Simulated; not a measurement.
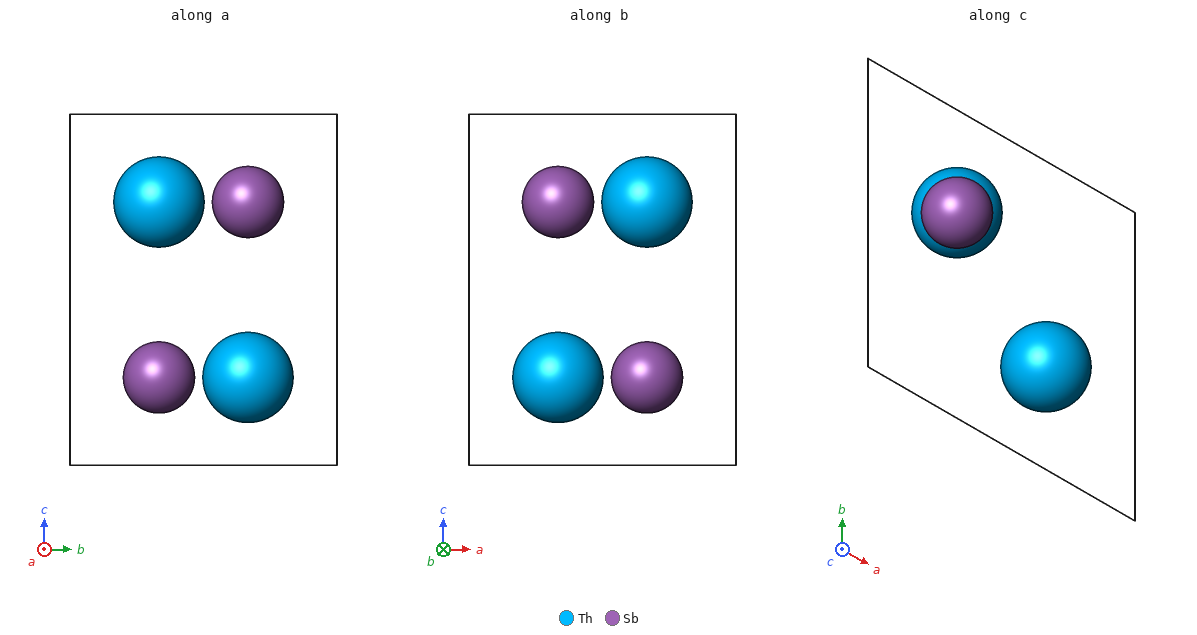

Spheres-only model, viewed along the a axis, along the b axis and along the c axis. The conventional unit cell is outlined; an atom on or near a face, edge or corner is repeated at each equivalent position.

Lattice parameters: a = 5.5394 Å, b = 5.5394 Å, c = 6.3037 Å, α = 90.000°, β = 90.000°, γ = 120.000°.

Q: Set out the cell and atoms as a CIF in P1 with every atom of the cell.

A:
```cif
data_structure
_symmetry_space_group_name_H-M 'P 1'
_symmetry_Int_Tables_number 1
_cell_length_a 5.5394
_cell_length_b 5.5394
_cell_length_c 6.3037
_cell_angle_alpha 90.000
_cell_angle_beta 90.000
_cell_angle_gamma 120.000
_cell_volume 167.52
loop_
_atom_site_label
_atom_site_type_symbol
_atom_site_fract_x
_atom_site_fract_y
_atom_site_fract_z
_atom_site_occupancy
Th1 Th 0.6667 0.3333 0.7500 1
Th2 Th 0.3333 0.6667 0.2500 1
Sb1 Sb 0.6667 0.3333 0.2500 1
Sb2 Sb 0.3333 0.6667 0.7500 1
```

Provenance: a structure type filled with these elements by a generator (whether the compound takes this form wasn't checked). It was relaxed with the program, DFT PBEsol, scalar-relativistic, plane waves, PAW under a constraint or pressure on the cell, so some stress remains.

At this level of theory the cell isn't at rest (stretched, at -4 GPa), so its distances can differ from those at equilibrium, the more so the softer the solid.

A run of the PBEsol fixed-volume relaxation behind this (4 atoms in its input) took 3.7 s (wall time) on 4 threads (processor not recorded). The command was `dft run input.yaml --threads 4 --pin off --max-ram 4096MiB --backend cpu --events-out ev --progress --plain --runs-dir out`. The program was a development build.
